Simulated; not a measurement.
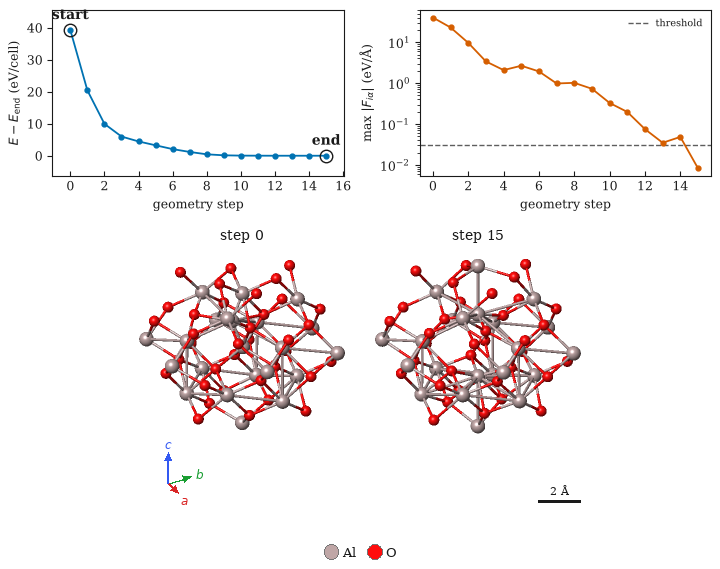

First and last geometry of a relaxation of a defect cell of composition Al$_{49}$O$_{72}$ (cell charge +2), with the history of the run. Style: ball-and-stick. Shown: the atoms within 5.0 Å of the atom that moves most (axes of the cell of the calculation (origin shifted)), slightly off an axis.

Computed with an electronic-structure code, DFT, PBEsol, PAW, plane waves. Set-up: plane-wave cutoff 420 eV; k-point mesh 1 × 1 × 1; mesh shifted by (0.25, 0.25, 0.25); collinear spin; atoms relaxed in a fixed cell; force threshold 0.03 eV/Å; at most 80 steps.

Q: What do the curves and the structures tell?

A: It converged. Over 15 geometry steps the energy falls by 39.261 eV per cell of the calculation. The largest force component goes from 40 to 0.0083 eV/Å. The atom that moves furthest is an Al atom (1.47 Å along −c). Largest moves by element: Al 1.47 Å, O 0.80 Å. The lattice vectors keep their values. Among the contacts that change: Al–Al 1.447 → 3.107 Å, Al–O 3.436 → 2.100 Å, Al–Al 3.808 → 2.501 Å, Al–O 3.407 → 2.100 Å. New near contacts form, among them: Al–O (3.41 → 2.10 Å), Al–O (3.42 → 2.10 Å), Al–O (3.44 → 2.10 Å). Near contacts open, among them: Al–O (1.97 → 3.20 Å), Al–O (1.98 → 3.20 Å). Among the angles between lasting bonds that change: Al–Al–O 135.3° → 75.9°, Al–O–Al 75.0° → 117.9°, Al–O–Al 170.2° → 130.9°. Cost: 20 s on 1 × NVIDIA GB200 with 8 threads of Arm Neoverse-V2, peak memory 2 GiB.

```
step  E − E(0), meV/atom  largest force component, eV/Å
   0                0.00                        40.0327
   1             -155.73                        22.8671
   2             -242.13                         9.6370
   3             -274.90                         3.3863
   4             -287.54                         2.0805
   5             -297.54                         2.6578
   6             -307.37                         1.9312
   7             -314.70                         0.9805
   8             -320.79                         1.0159
   9             -323.38                         0.7272
  10             -324.17                         0.3276
  11             -324.34                         0.1976
  12             -324.46                         0.0751
  13             -324.47                         0.0349
  14             -324.47                         0.0485
  15             -324.47                         0.0083
```

Limits of the set-up: the cell is charged, on a uniform background, and energies carry no finite-size correction.
